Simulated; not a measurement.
Geometry relaxation of Ti

- system: Ti (1 atom in the cell)
- method: DFT, LDA, PAW with the program's default frozen-core files, scalar-relativistic, no spin polarisation

The structure was built on a prototype by a generator; it need not be a known phase. It belongs to a series of runs on one base structure; here: cell relaxed at zero pressure.

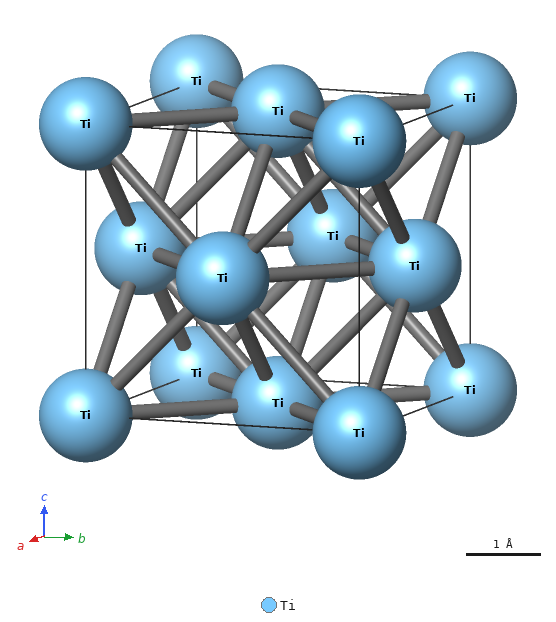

The input geometry (ball-and-stick view of the cell 4 times as large as that of the calculation, set on its symmetry axes, seen slightly off an axis). An atom can appear more than once, as a periodic image. Near neighbours in the periodic cell (some may lie outside the picture): Ti has 12 Ti at 2.84 Å.

Summary

```csv
quantity,value
outcome,converged
space group (tolerance 0.01 Å),Fm-3m (225)
electrons treated,12
free energy,−2450.2571 eV
Fermi energy,14.278 eV
pressure,−0.01 GPa
final volume,16.02 Å³
largest force (length of the vector) at the end,under 0.001 eV/Å
final cell,"a = 2.830 Å, b = 2.830 Å, c = 2.830 Å, α = 60.00°, β = 60.00°, γ = 60.00°"
hardware,"1 thread of Arm Neoverse V2, 112 GiB of memory available, shared host"
wall time,4.9 s
peak memory,0.31 GiB
```

The input
```yaml
crystal:
  lattice:
    - [0.0, 2.0046972924, 2.0046972924]
    - [2.0046972924, 0.0, 2.0046972924]
    - [2.0046972924, 2.0046972924, 0.0]
  atoms:
    - { symbol: Ti, position: [0.0, 0.0, 0.0] }
kpoints:
  mp_grid: { grid: [17, 17, 17] }
scf:
  occupations: { method: fermi_dirac, width: 0.05 }
hamiltonian:
  xc: lda
  pseudopotentials: { kind: paw }
output:
  forces: true
  stress: true
  write_density: true
  write_potential: true
  elf: true
  volumetric_format: npy
relax:
  f_tol: 0.005
  max_steps: 40
  cell: {}
```

Command:
```bash
dft run input.yaml --threads 1 --pin off --max-ram 3584MiB --backend cpu --events-out ev --progress --plain --runs-dir out
```

The program's output
```
Engine: dft, aarch64-unknown-linux-gnu
Pseudopotentials: kind: paw
Pseudopotential: Ti, paw, valence charge 12, recommended cutoff 420 eV (normal), Ti.paw
Functional definition: SPW92
  exchange = slater_x
  correlation = pw_c
Crystal: 1 atoms, lattice volume = 16.113 Å³
Basis set: ecut = 420 eV, 331 PW (Γ)
Bands: 10, of which v1, the nominal top of the filled ones, is band 6 counted from 1 (5 counted from 0)
Symmetry: 48 space group operations
Space group: Fm-3m (ITA 225), of the structure as read, at distance tolerance 2.5e-5 Å
k-points: 165 of 4913
Non-local potential: Ti, projectors of the file, l = 0: 3, l = 1: 2, l = 2: 3, l = 3: 1
PAW form: soft (Blöchl's): semilocal exchange-correlation on the pseudo side does not see the compensation charge
PAW frozen core: Ti, regenerated for the run's functional, and the local potential with it (the file was generated under x = pbe(κ = 0.804, μ = 0.2195149727645171), c = pbe(β = 0.06672455060314922))
PAW one-centre angular grid: Ti, 590 points (default); XC on 64 Gauss nodes
Initial density: superposition of atomic densities (neutral atoms: chi_scale 0, normalization atom), corrected by the library's trained network
Initial wavefunctions: pseudopotential atomic-orbital guess
Functional: x = slater, c = lda
SCF iter   1: F=—  HF=-2450.257227 eV  |F-HF|=—  |Δ(HF+E_count)|=         —  Δρ=5.91e-3  dr2=1.97e-3  ethr=1.77e-3  ⟨swp⟩=4.4  Hψ=8777  notcnv=0
preconditioner: auto → none  [metal: Δε(μ)=0.010 eV  Ē_g=4.419 eV  σ=0.050 eV  W_gap=0.05  n_scr=0 (ndim 8)  ℏωp=18.5 eV  f_vac=0.000  D(μ)=1.54/eV (n_scr^D=14)]
SCF iter   2: F=—  HF=-2450.256913 eV  |F-HF|=—  |Δ(HF+E_count)|=   3.14e-4  Δρ=2.51e-3  dr2=3.84e-4  ethr=1.64e-5  ⟨swp⟩=2.4  Hψ=3718  notcnv=0
SCF iter   3: F=—  HF=-2450.256966 eV  |F-HF|=—  |Δ(HF+E_count)|=   5.34e-5  Δρ=1.02e-3  dr2=8.92e-5  ethr=3.20e-6  ⟨swp⟩=2.0  Hψ=1941  notcnv=0
SCF iter   4: F=—  HF=-2450.256944 eV  |F-HF|=—  |Δ(HF+E_count)|=   2.29e-5  Δρ=4.82e-5  dr2=1.05e-7  ethr=7.43e-7  ⟨swp⟩=2.9  Hψ=2673  notcnv=0
iter 5 did not close the SCF: its close was put off for the readings that it lacked (scf_convergence_deferred on its scf_iter line)
SCF iter   5: F=-2450.256944 eV  HF=-2450.256944 eV  |F-HF|=2.34e-9  |Δ(HF+E_count)|=   9.30e-9  Δρ=5.79e-6  dr2=3.66e-9  ethr=8.78e-10  ⟨swp⟩=3.0  Hψ=2756  notcnv=0
SCF iter   6: F=-2450.256944 eV  HF=-2450.256944 eV  |F-HF|=6.37e-12  |Δ(HF+E_count)|=   1.16e-9  Δρ=5.13e-7  dr2=8.81e-12  ethr=3.05e-11  ⟨swp⟩=4.0  Hψ=7022  notcnv=0
SCF 1 converged in 6 iterations: F = -2450.256944 eV  dr2 = 8.81e-12
  greatest PAW one-centre occupation: 0.999 electrons in one spin orbital (limit 2), on the Ti atom at site 0 (counted from 0), in its partial waves of l = 0
relax step   1: F+E_penalty+E_count = -2450.25694360 eV  Δ(F+E_penalty+E_count) = +0.000e0 eV  max|allowed force component| = 0.000e0 eV/Å  Δτ_max = 0.0000 Å  P = -0.690 GPa  Ω = 16.113 Å³  (6 SCF iters, accepted)
Crystal: 1 atoms, lattice volume = 15.968 Å³
Initial density: handed on by an earlier stage of this run
Initial wavefunctions: those handed on with the density
iter 1 solved again at ethr=6.70e-8 eV; its pass at ethr=3.10e-3 eV (dr2=8.04e-6 eV) is discarded
SCF iter   1: F=—  HF=-2450.257103 eV  |F-HF|=—  |Δ(HF+E_count)|=         —  Δρ=2.62e-4  dr2=1.05e-5  ethr=6.70e-8  ⟨swp⟩=2.0  Hψ=11193  notcnv=0
preconditioner: auto → none  [metal: Δε(μ)=0.007 eV  Ē_g=4.451 eV  σ=0.050 eV  W_gap=0.04  n_scr=0 (ndim 8)  ℏωp=18.6 eV  f_vac=0.000  D(μ)=1.52/eV (n_scr^D=14)]
SCF iter   2: F=—  HF=-2450.257104 eV  |F-HF|=—  |Δ(HF+E_count)|=   8.85e-7  Δρ=1.44e-4  dr2=1.46e-6  ethr=6.70e-8  ⟨swp⟩=2.2  Hψ=2456  notcnv=0
SCF iter   3: F=—  HF=-2450.257104 eV  |F-HF|=—  |Δ(HF+E_count)|=   9.32e-7  Δρ=4.54e-5  dr2=1.04e-7  ethr=1.22e-8  ⟨swp⟩=2.0  Hψ=2373  notcnv=0
SCF iter   4: F=-2450.257105 eV  HF=-2450.257105 eV  |F-HF|=2.04e-8  |Δ(HF+E_count)|=   5.55e-7  Δρ=1.05e-5  dr2=6.36e-9  ethr=8.33e-10  ⟨swp⟩=7.1  Hψ=7054  notcnv=0
SCF 2 converged in 4 iterations: F = -2450.257105 eV  dr2 = 6.36e-9
relax step   2: F+E_penalty+E_count = -2450.25710503 eV  Δ(F+E_penalty+E_count) = -1.614e-4 eV  max|allowed force component| = 0.000e0 eV/Å  Δτ_max = 0.0000 Å  P = +0.414 GPa  Ω = 15.968 Å³  energy of the carried Pulay correction = +3.313e-5 eV  (4 SCF iters, dr2 threshold 1.00e-7 eV, accepted)
Crystal: 1 atoms, lattice volume = 16.022 Å³
iter 1 solved again at ethr=9.02e-9 eV; its pass at ethr=3.10e-3 eV (dr2=1.08e-6 eV) is discarded
SCF iter   1: F=—  HF=-2450.257161 eV  |F-HF|=—  |Δ(HF+E_count)|=         —  Δρ=9.68e-5  dr2=1.52e-6  ethr=9.02e-9  ⟨swp⟩=2.0  Hψ=10845  notcnv=0
preconditioner: auto → none  [metal: Δε(μ)=0.009 eV  Ē_g=4.434 eV  σ=0.050 eV  W_gap=0.04  n_scr=0 (ndim 8)  ℏωp=18.6 eV  f_vac=0.000  D(μ)=1.53/eV (n_scr^D=14)]
SCF iter   2: F=—  HF=-2450.257161 eV  |F-HF|=—  |Δ(HF+E_count)|=   7.22e-8  Δρ=5.03e-5  dr2=1.87e-7  ethr=9.02e-9  ⟨swp⟩=2.4  Hψ=2652  notcnv=0
SCF iter   3: F=-2450.257162 eV  HF=-2450.257161 eV  |F-HF|=6.23e-8  |Δ(HF+E_count)|=   7.16e-8  Δρ=1.70e-5  dr2=1.43e-8  ethr=8.33e-10  ⟨swp⟩=6.8  Hψ=7377  notcnv=0
SCF 3 converged in 3 iterations: F = -2450.257162 eV  dr2 = 1.43e-8
relax step   3: F+E_penalty+E_count = -2450.25716151 eV  Δ(F+E_penalty+E_count) = -5.649e-5 eV  max|allowed force component| = 0.000e0 eV/Å  Δτ_max = 0.0000 Å  P = -0.004 GPa  Ω = 16.022 Å³  energy of the carried Pulay correction = +2.075e-5 eV  (3 SCF iters, dr2 threshold 1.00e-7 eV, accepted)
Initial wavefunctions: pseudopotential atomic-orbital guess (no wavefunctions were taken with the density)
iter 1 solved again at ethr=3.32e-9 eV; its pass at ethr=3.10e-3 eV (dr2=3.99e-7 eV) is discarded
SCF iter   1: F=—  HF=-2450.257144 eV  |F-HF|=—  |Δ(HF+E_count)|=         —  Δρ=1.81e-5  dr2=1.50e-8  ethr=3.32e-9  ⟨swp⟩=3.1  Hψ=13502  notcnv=0
preconditioner: auto → none  [metal: Δε(μ)=0.009 eV  Ē_g=4.434 eV  σ=0.050 eV  W_gap=0.05  n_scr=0 (ndim 8)  ℏωp=18.6 eV  f_vac=0.000  D(μ)=1.53/eV (n_scr^D=14)]
SCF iter   2: F=—  HF=-2450.257144 eV  |F-HF|=—  |Δ(HF+E_count)|=   3.15e-8  Δρ=8.46e-6  dr2=3.13e-9  ethr=1.25e-10  ⟨swp⟩=2.0  Hψ=1937  notcnv=0
SCF iter   3: F=—  HF=-2450.257144 eV  |F-HF|=—  |Δ(HF+E_count)|=   1.38e-8  Δρ=1.17e-6  dr2=1.58e-10  ethr=2.61e-11  ⟨swp⟩=2.0  Hψ=2494  notcnv=0
SCF iter   4: F=—  HF=-2450.257144 eV  |F-HF|=—  |Δ(HF+E_count)|=  5.23e-11  Δρ=8.05e-7  dr2=9.66e-11  ethr=1.32e-12  ⟨swp⟩=2.0  Hψ=2691  notcnv=0
SCF iter   5: F=-2450.257144 eV  HF=-2450.257144 eV  |F-HF|=5.46e-12  |Δ(HF+E_count)|=  2.73e-11  Δρ=2.28e-7  dr2=7.74e-12  ethr=1.00e-12  ⟨swp⟩=3.3  Hψ=6286  notcnv=0
SCF 4 converged in 5 iterations: F = -2450.257144 eV  dr2 = 7.74e-12
relax step   4: F+E_penalty+E_count = -2450.25714359 eV  Δ(F+E_penalty+E_count) = +1.793e-5 eV  max|allowed force component| = 0.000e0 eV/Å  Δτ_max = 0.0000 Å  P = -0.006 GPa  Ω = 16.022 Å³  stress off target by 6.06e-3 GPa  SCF on the basis re-selected at this cell (its energy is not comparable with the rows above)  (5 SCF iters)
```

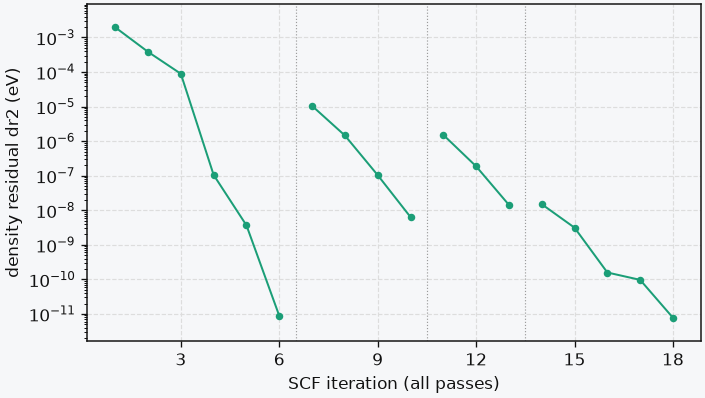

Convergence of the self-consistent field: density residual dr2 against the SCF iteration. The dotted lines part the SCF passes of the relaxation: geometry steps, rejected trials and re-solves on a re-selected basis. The passes take 6, 4, 3 and 5 iterations.

```
basis re-selected at this cell: Δ(F+E_penalty+E_count) = +1.793e-5 eV, ΔP = -0.002 GPa vs the last step (what re-selecting the basis moved, of the pressure what is left beyond the Pulay correction that the steps carried, after the strain that the cell walked since its last selection, with what the two solves' SCF thresholds leave and, on support functions, any second-order correction that the steps lacked; it is no measure of the basis error at this ecutwfc). This SCF's stress stands 6.06e-3 GPa from its target on what of the cell is left free (relax.cell.stress_tol is 5.00e-2 GPa) and its largest allowed force component is 0.00e0 eV/Å (relax.f_tol is 5.00e-3 eV/Å): within both
SCF converged after 5 iterations
Free energy (F): -2450.257144 eV
Harris-Foulkes:  -2450.257144 eV  (|F-HF|=5.46e-12)
Internal energy: -2450.244353 eV  (E = F + TS)
E sigma→0 (E₀):  -2450.250748 eV
Entropy (-TS):   -0.012791 eV (-12.791 meV/atom)
Fermi energy:    14.277571 eV
--- Per-component energies (eV) ---
  E_band       = -141.412767
  E_kinetic    = 274.455636
  E_local      = -772.444383  (includes V_loc(G=0)·N_el)
  E_nonlocal   = 12.399960
  E_hartree    = 319.414199
  E_xc         = -97.193342
  E_vxc        = -122.338798  (∫ρ·V_xc dr)
  E_paw        = -999.383831  (= ΣΔE_a)
  E_vpaw       = -172.313808  (= ΣTr[D̂ρ^β])
  E_aug_tail   = 0.000127  (compensation charges beyond the density's cutoff)
  E_ewald      = -1187.818668
  E_core_change = 0.325950  (= ΣΔE_core)
  E_smearing   = -0.012791  (= −TS)
  E_closure    = -0.000000  (closes the sum)
  Σ components = -2450.257144   (vs F -2450.257144, Δ=0.00e0)
--- Forces (eV/Å), atoms counted from 1 ---
  atom   1  Ti    -0.00000000    -0.00000000    -0.00000000
  max |Σ_I F_I| component: 1.54e-32 eV/Å
--- Stress (GPa, compression-positive) ---
       -0.006060       0.000000      -0.000000
        0.000000      -0.006060       0.000000
       -0.000000       0.000000      -0.006060
  P = ⅓ Tr σ = -0.0061 GPa (-0.061 kbar)
--- Band table (eV; the first three rows and the last of 165) ---
  k-point 0: bands = ["-41.7022", "-17.7608", "-17.7608", "-17.7608", "8.0948", "15.1628", "15.1628", "15.1628", "16.9641", "16.9641"]
  k-point 1: bands = ["-41.6962", "-17.7925", "-17.7647", "-17.7647", "8.2160", "15.0857", "15.2085", "15.2085", "16.9336", "16.9336"]
  k-point 2: bands = ["-41.6791", "-17.8825", "-17.7757", "-17.7757", "8.5687", "14.8795", "15.3245", "15.3245", "16.8685", "16.8685"]
  k-point 164: bands = ["-41.4657", "-18.3657", "-18.3095", "-18.0793", "12.5609", "13.6957", "14.0083", "16.5714", "18.4798", "22.8500"]
--- Relaxed structure (3 steps of the walk, 3 accepted, 1 SCFs on fresh bases) ---
  F+E_penalty+E_count = -2450.25714359 eV   max|allowed force component| = 0.000e0 eV/Å   (the final SCF, on the basis selected at the relaxed cell)
  cell:  # Å, volume = 16.0222 Å³
    - [-8.638247899518304e-35, 2.0009232444714162, 2.0009232444714162]
    - [2.0009232444714162, 2.099850583869081e-34, 2.0009232444714162]
    - [2.0009232444714162, 2.0009232444714162, 2.159561974879576e-34]
  atoms:
    - { symbol: Ti, position: [0.0, 0.0, 0.0] }
```

File v_z.tsv
```
# z_ang	v_es[eV]	v_tot[eV]
# format = dft-planar-average/11
# xc	lda
# density_cutoff_ev	1680
# datasets	Ti=:simpson_from_first_knot:soft:shift=-1856575
# lattice	-0.000000000	2.000923244	2.000923244
# lattice	2.000923244	0.000000000	2.000923244
# lattice	2.000923244	2.000923244	0.000000000
# sites	1
# site	22	0.000000000	0.000000000	0.000000000
0.000000	5.894791e-1	-1.304347e1
0.141487	8.473643e-1	-1.269882e1
0.282973	1.614205e0	-1.167142e1
0.424460	2.871261e0	-9.987269e0
0.565947	4.578134e0	-7.716257e0
0.707433	6.635246e0	-5.017912e0
0.848920	8.855810e0	-2.163911e0
0.990406	1.096571e1	4.851734e-1
1.131893	1.262639e1	2.533358e0
1.273380	1.356695e1	3.695695e0
1.414866	1.383609e1	4.035252e0
1.556353	1.356695e1	3.695695e0
1.697840	1.262639e1	2.533358e0
1.839326	1.096571e1	4.851734e-1
1.980813	8.855810e0	-2.163911e0
2.122300	6.635246e0	-5.017912e0
2.263786	4.578134e0	-7.716257e0
2.405273	2.871261e0	-9.987269e0
2.546760	1.614205e0	-1.167142e1
2.688246	8.473643e-1	-1.269882e1
```

Trajectory as extended XYZ (Å, eV, eV/Å), 4 frames, from step=1 to step=4
```
1
Lattice="0.0000 2.0047 2.0047 2.0047 0.0000 2.0047 2.0047 2.0047 0.0000" Properties=species:S:1:pos:R:3:forces:R:3 step=1 energy=-2450.25694 pressure_GPa=-0.69
Ti    0.0000    0.0000    0.0000    0.0000   0.0000   0.0000
1
Lattice="0.0000 1.9987 1.9987 1.9987 0.0000 1.9987 1.9987 1.9987 0.0000" Properties=species:S:1:pos:R:3:forces:R:3 step=2 energy=-2450.25711 pressure_GPa=0.41
Ti    0.0000    0.0000    0.0000    0.0000   0.0000   0.0000
1
Lattice="0.0000 2.0009 2.0009 2.0009 0.0000 2.0009 2.0009 2.0009 0.0000" Properties=species:S:1:pos:R:3:forces:R:3 step=3 energy=-2450.25716 pressure_GPa=-0.00
Ti    0.0000    0.0000    0.0000    0.0000   0.0000   0.0000
1
Lattice="0.0000 2.0009 2.0009 2.0009 0.0000 2.0009 2.0009 2.0009 0.0000" Properties=species:S:1:pos:R:3:forces:R:3 step=4 energy=-2450.25714 pressure_GPa=-0.01
Ti    0.0000    0.0000    0.0000    0.0000   0.0000   0.0000
```

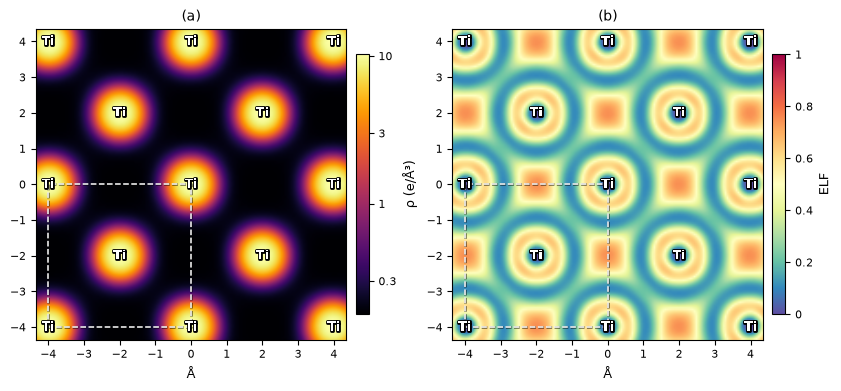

(a) valence electron density; (b) electron localisation function on the (010) plane of the conventional cell. Atoms in the plane: Ti. Ti–Ti (2.83 Å): ρ is about 0.21 e/Å³ halfway; the ELF is about 0.20 at the midpoint; no localised pair between them. Away from the nuclei the density in this plane falls to 0.18 e/Å³ at its lowest.  The strong features right at Ti lie inside the PAW spheres (semicore, d or f shells) and say nothing about bonding. The fields are those of the smooth PAW valence density.

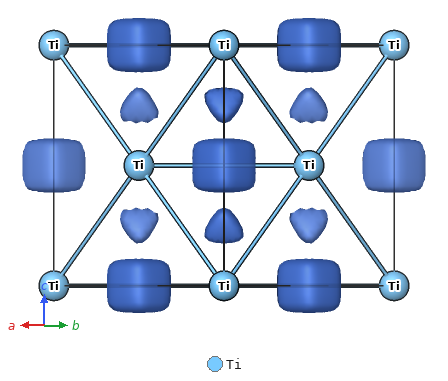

Isosurface of the ELF at 0.55 (blue), seen along [110]. Core shells and regions of very low density are left out. Sticks mark near contacts. The outline is the cell set on symmetry axes. Along the contacts the grid gives the following. Ti–Ti (2.83 Å): the ELF is about 0.20 at the midpoint (no shared electron pair).
